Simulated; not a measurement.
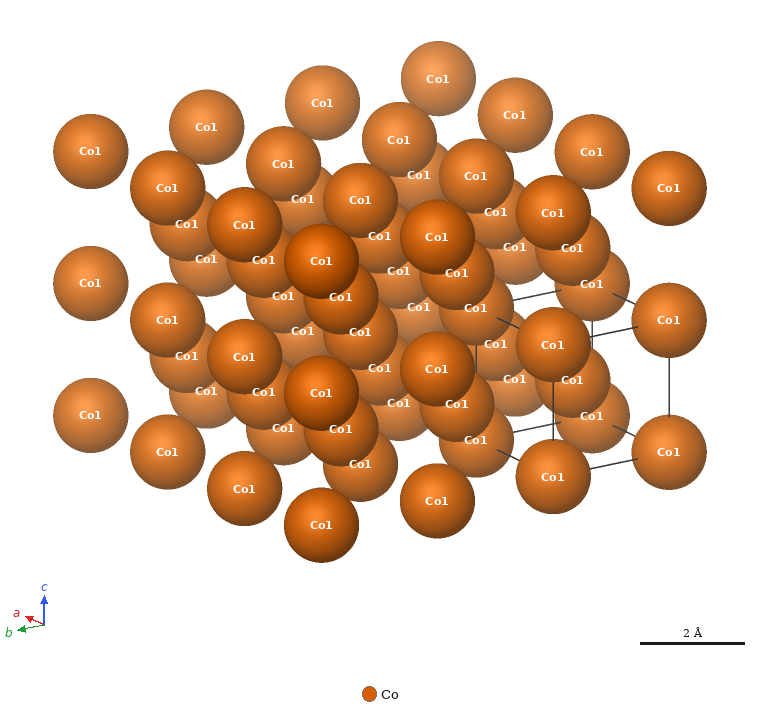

**Figure 1.** The structure (spheres-only view of the cell 2 times as large as that of the calculation, set on its symmetry axes, repeated 3 × 3 × 2, seen at an oblique angle; atoms are numbered from 1 in the order of the input).

**Two runs on Co**

System: Co (Im-3m, 1 atom in the cell).
Method of run 1: DFT, PBEsol, plane waves (420 eV) with PAW, scalar-relativistic, no spin polarisation.

Text and figures count atoms from 1; the logs count them from 0 in places.

## Input, run 1
```yaml
crystal:
  lattice:
    - [-1.3448024107, 1.3448024107, 1.3448024107]
    - [1.3448024107, -1.3448024107, 1.3448024107]
    - [1.3448024107, 1.3448024107, -1.3448024107]
  atoms:
    - { symbol: Co, position: [0.0, 0.0, 0.0] }
hamiltonian:
  xc: pbesol
  pseudopotentials:
    kind: paw
    paw:
      Co: "pseudopotentials/Co.paw"
basis:
  ecutwfc: 420
  fft_grid_basis: typed
kpoints:
  mp_grid: { grid: [26, 26, 26], shift: [0, 0, 0] }
magnetization:
  spin_polarized: false
scf:
  occupations: { method: fermi_dirac, width: 0.1 }
output:
  stress: true
  write_density: true
  write_potential: true
  elf: true
  volumetric_format: npy
```

Hardware: 2 threads of an Arm (aarch64) CPU, shared host.

## Output, shortened to warnings, some set-up lines, iterations and results (run 1)
```
Warning: [file] the record states the generating functional pbe (its physics header spells it `PBE`), which answers neither for hamiltonian.xc's functional nor for the pbesol family's — results may be inconsistent (PPs are generated against a specific XC)
Basis set: ecut = 420 eV, 201 PW (Γ)
Symmetry: 48 space group operations
k-points: 511 of 17576
Initial density: superposition of atomic densities (neutral atoms: chi_scale 0, normalization atom), corrected by the library's trained network
[...]
SCF iter   1: F=—  HF=-5092.622465 eV  |F-HF|=—  |Δ(HF+E_count)|=         —  Δρ=2.40e-2  dr2=2.72e-2  ethr=1.77e-3  ⟨swp⟩=5.0  Hψ=33270  notcnv=0
SCF iter   2: F=—  HF=-5092.616491 eV  |F-HF|=—  |Δ(HF+E_count)|=   5.97e-3  Δρ=3.15e-3  dr2=3.14e-4  ethr=1.60e-4  ⟨swp⟩=2.0  Hψ=12300  notcnv=0
SCF iter   3: F=—  HF=-5092.616601 eV  |F-HF|=—  |Δ(HF+E_count)|=   1.10e-4  Δρ=8.70e-4  dr2=1.70e-5  ethr=1.85e-6  ⟨swp⟩=2.1  Hψ=10850  notcnv=0
SCF iter   4: F=—  HF=-5092.616635 eV  |F-HF|=—  |Δ(HF+E_count)|=   3.44e-5  Δρ=1.60e-4  dr2=8.64e-7  ethr=9.99e-8  ⟨swp⟩=2.0  Hψ=11141  notcnv=0
SCF iter   5: F=-5092.616635 eV  HF=-5092.616635 eV  |F-HF|=7.93e-9  |Δ(HF+E_count)|=   1.59e-7  Δρ=1.33e-5  dr2=9.66e-9  ethr=5.08e-9  ⟨swp⟩=2.6  Hψ=11400  notcnv=0
SCF iter   6: F=-5092.616635 eV  HF=-5092.616635 eV  |F-HF|=2.73e-12  |Δ(HF+E_count)|=   1.90e-9  Δρ=4.50e-7  dr2=1.23e-11  ethr=5.68e-11  ⟨swp⟩=5.1  Hψ=34011  notcnv=0
SCF 1 converged in 6 iterations: F = -5092.616635 eV  dr2 = 1.23e-11
SCF converged after 6 iterations
Free energy (F): -5092.616635 eV
Harris-Foulkes:  -5092.616635 eV  (|F-HF|=2.73e-12)
Internal energy: -5092.514708 eV  (E = F + TS)
E sigma→0 (E₀):  -5092.565672 eV
Entropy (-TS):   -0.101927 eV (-101.927 meV/atom)
Fermi energy:    21.010780 eV
--- Per-component energies (eV) ---
  E_band       = -203.441683
  E_kinetic    = 457.601861
  E_local      = -2675.164456  (includes V_loc(G=0)·N_el)
  E_nonlocal   = 455.887333
  E_hartree    = 1126.145111
  E_xc         = -158.936389
  E_vxc        = -206.105130  (∫ρ·V_xc dr)
  E_paw        = -1482.830277  (= ΣΔE_a)
  E_vpaw       = -487.951386  (= ΣTr[D̂ρ^β])
  E_aug_tail   = 0.000053  (compensation charges beyond the density's cutoff)
  E_ewald      = -2815.406364
  E_core_change = 0.188419  (= ΣΔE_core)
  E_smearing   = -0.101927  (= −TS)
  E_closure    = 0.000000  (closes the sum)
  Σ components = -5092.616635   (vs F -5092.616635, Δ=0.00e0)
--- Stress (GPa, compression-positive) ---
       12.059389      -0.000000      -0.000000
       -0.000000      12.059389      -0.000000
       -0.000000       0.000000      12.059389
  P = ⅓ Tr σ = 12.0594 GPa (120.594 kbar)
```

For run 2 the input was changed thus:
```diff
-    - [-1.3448024107, 1.3448024107, 1.3448024107]
-    - [1.3448024107, -1.3448024107, 1.3448024107]
-    - [1.3448024107, 1.3448024107, -1.3448024107]
+    - [-1.3258590084, 1.3258590084, 1.3258590084]
+    - [1.3258590084, -1.3258590084, 1.3258590084]
+    - [1.3258590084, 1.3258590084, -1.3258590084]
```

How does run 2 compare with run 1?

With the same functional and potentials, run 2 lies 49.0 meV per atom higher. The pressure goes from 12.06 to 27.24 GPa. The volume per atom goes from 9.73 to 9.32 Å³. The cell is scaled evenly with the atoms at fixed fractional positions, so −ΔP/Δ ln V estimates the bulk modulus midway between the two volumes: about 360 GPa. The number of SCF iterations is the same. The plane waves at Γ go from 201 to 177.

## Output, shortened to warnings, some set-up lines, iterations and results (run 2)
```
Warning: [file] the record states the generating functional pbe (its physics header spells it `PBE`), which answers neither for hamiltonian.xc's functional nor for the pbesol family's — results may be inconsistent (PPs are generated against a specific XC)
Basis set: ecut = 420 eV, 177 PW (Γ)
Symmetry: 48 space group operations
k-points: 511 of 17576
Initial density: superposition of atomic densities (neutral atoms: chi_scale 0, normalization atom), corrected by the library's trained network
[...]
SCF iter   1: F=—  HF=-5092.574383 eV  |F-HF|=—  |Δ(HF+E_count)|=         —  Δρ=2.56e-2  dr2=2.94e-2  ethr=1.77e-3  ⟨swp⟩=5.0  Hψ=33242  notcnv=0
SCF iter   2: F=—  HF=-5092.567537 eV  |F-HF|=—  |Δ(HF+E_count)|=   6.85e-3  Δρ=3.20e-3  dr2=2.89e-4  ethr=1.73e-4  ⟨swp⟩=2.0  Hψ=12442  notcnv=0
SCF iter   3: F=—  HF=-5092.567622 eV  |F-HF|=—  |Δ(HF+E_count)|=   8.55e-5  Δρ=9.66e-4  dr2=1.89e-5  ethr=1.70e-6  ⟨swp⟩=2.1  Hψ=10894  notcnv=0
SCF iter   4: F=—  HF=-5092.567656 eV  |F-HF|=—  |Δ(HF+E_count)|=   3.37e-5  Δρ=1.83e-4  dr2=1.08e-6  ethr=1.11e-7  ⟨swp⟩=2.0  Hψ=11134  notcnv=0
SCF iter   5: F=-5092.567656 eV  HF=-5092.567656 eV  |F-HF|=1.12e-8  |Δ(HF+E_count)|=   2.41e-7  Δρ=1.58e-5  dr2=1.22e-8  ethr=6.33e-9  ⟨swp⟩=2.6  Hψ=11496  notcnv=0
SCF iter   6: F=-5092.567656 eV  HF=-5092.567656 eV  |F-HF|=1.09e-11  |Δ(HF+E_count)|=   2.91e-9  Δρ=5.72e-7  dr2=1.84e-11  ethr=7.20e-11  ⟨swp⟩=5.1  Hψ=34485  notcnv=0
SCF 1 converged in 6 iterations: F = -5092.567656 eV  dr2 = 1.84e-11
SCF converged after 6 iterations
Free energy (F): -5092.567656 eV
Harris-Foulkes:  -5092.567656 eV  (|F-HF|=1.09e-11)
Internal energy: -5092.470762 eV  (E = F + TS)
E sigma→0 (E₀):  -5092.519209 eV
Entropy (-TS):   -0.096893 eV (-96.893 meV/atom)
Fermi energy:    22.124645 eV
--- Per-component energies (eV) ---
  E_band       = -186.305552
  E_kinetic    = 459.204816
  E_local      = -2613.299287  (includes V_loc(G=0)·N_el)
  E_nonlocal   = 456.218318
  E_hartree    = 1103.622731
  E_xc         = -159.487665
  E_vxc        = -206.842480  (∫ρ·V_xc dr)
  E_paw        = -1483.286245  (= ΣΔE_a)
  E_vpaw       = -488.832151  (= ΣTr[D̂ρ^β])
  E_aug_tail   = 0.000040  (compensation charges beyond the density's cutoff)
  E_ewald      = -2855.631889
  E_core_change = 0.188419  (= ΣΔE_core)
  E_smearing   = -0.096893  (= −TS)
  E_closure    = 0.000000  (closes the sum)
  Σ components = -5092.567656   (vs F -5092.567656, Δ=0.00e0)
--- Stress (GPa, compression-positive) ---
       27.244811       0.000000      -0.000000
        0.000000      27.244811       0.000000
        0.000000       0.000000      27.244811
  P = ⅓ Tr σ = 27.2448 GPa (272.448 kbar)
```

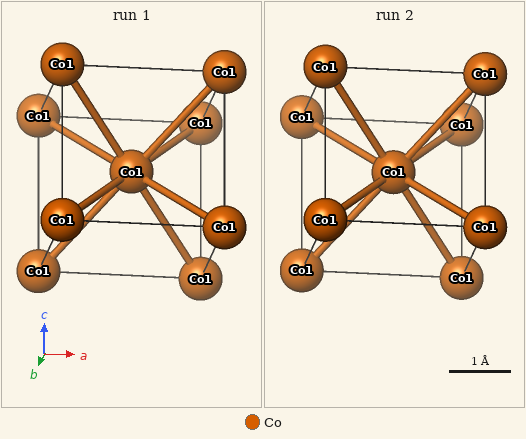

**Figure 2.** The two input geometries at one scale (ball-and-stick view of the cell 2 times as large as that of the calculation, set on its symmetry axes, seen at an oblique angle). The atoms keep their places relative to the cell (all moves are under 0.005 Å). The volume changes by −4.2 %, with a = b = c 2.690 → 2.652 Å (−1.4 %). Among the contacts that change: Co1–Co1 2.329 → 2.296 Å.

## The two runs side by side

| quantity | run 1 | run 2 |
| --- | --- | --- |
| outcome | converged | converged |
| free energy per atom (eV) | −5092.6166 | −5092.5677 |
| energy per atom, smearing taken to zero (eV) | −5092.5657 | −5092.5192 |
| pressure (GPa) | 12.06 | 27.24 |
| volume per atom (Å³) | 9.73 | 9.32 |
| SCF iterations | 6 | 6 |
| irreducible k-points | 511 | 511 |
| plane waves at Γ | 201 | 177 |
| wall time (shared host) | 3.7 s | 3.5 s |

For both runs: Warnings: the PAW datasets were made with another functional. The run has no spin polarisation, so a magnetic state may lie lower. For run 1: The cell is under a pressure of 12.1 GPa at this level, so it is not at its volume of zero pressure. For run 2: The cell is under a pressure of 27 GPa at this level, so it is not at its volume of zero pressure.
